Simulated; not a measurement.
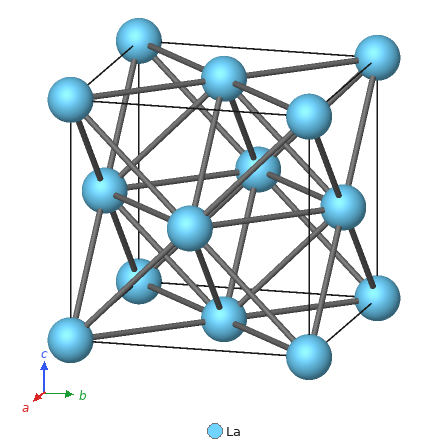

System: La, space group Fm-3m (No. 225). The picture shows the conventional cell.

Structure:
```yaml
crystal:
  lattice:
    - [0.00000, 2.65290, 2.65290]
    - [2.65290, 0.00000, 2.65290]
    - [2.65290, 2.65290, 0.00000]
  atoms:
    - { symbol: La, position: [0.00000, 0.00000, 0.00000] }
```

Computed with an electronic-structure code: plane-wave DFT, scalar-relativistic PAW made under PBE with cores redone for the functional, no dispersion; the given relaxed cell is scaled uniformly, energy at zero smearing counts from the unscaled cell, pressure at the given Fermi-Dirac smearing is positive in compression. Level: PBE, spin-polarised. The state reached is without moments.

- wave cutoff: 420 eV
- smearing width: 0.05 eV
- k mesh: 17×17×17

V(given) is 37.34 Å³/atom.

Describe the result: the energy change per atom and pressure against V/V(given). The V/V(given) takes the values 0.88, 0.92, 0.96, 1.00, 1.04, 1.08, 1.12.

A third-order Birch–Murnaghan fit gives V0 = 36.74 Å³/atom, B0 = 24.4 GPa and B′ = 3.0. The energy change per atom is 35.52 meV at V/V(given) 0.88 and 44.05 meV at 1.12; the lowest computed point is at V/V(given) 1.00 (0.00 meV), in a single well. The pressure falls from 3.29 GPa at V/V(given) 0.88 to −2.63 GPa at 1.12, and changes sign near 0.99.

| V/V(given) | energy change per atom (meV) | pressure (GPa) |
| --- | --- | --- |
| 0.88 | 35.52 | 3.29 |
| 0.92 | 12.12 | 1.87 |
| 0.96 | 0.95 | 0.68 |
| 1.00 | 0.00 | −0.33 |
| 1.04 | 7.64 | −1.20 |
| 1.08 | 22.60 | −1.95 |
| 1.12 | 44.05 | −2.63 |

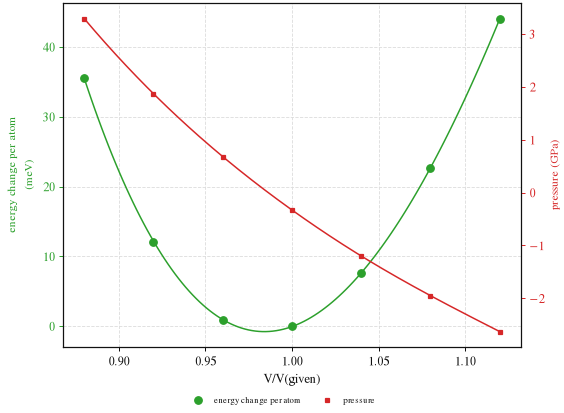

Time and hardware: 7 timed runs behind this (PBE equation of state) took 2.2 to 4.8 s of wall time each (median 3 s), on 2 threads of Arm Neoverse V2. Launch command: `dft run input.yaml --threads 2 --pin off --max-ram 6144MiB --backend cpu --events-out ev --progress --plain --runs-dir out`. The hosts were shared, and the program was a development build.
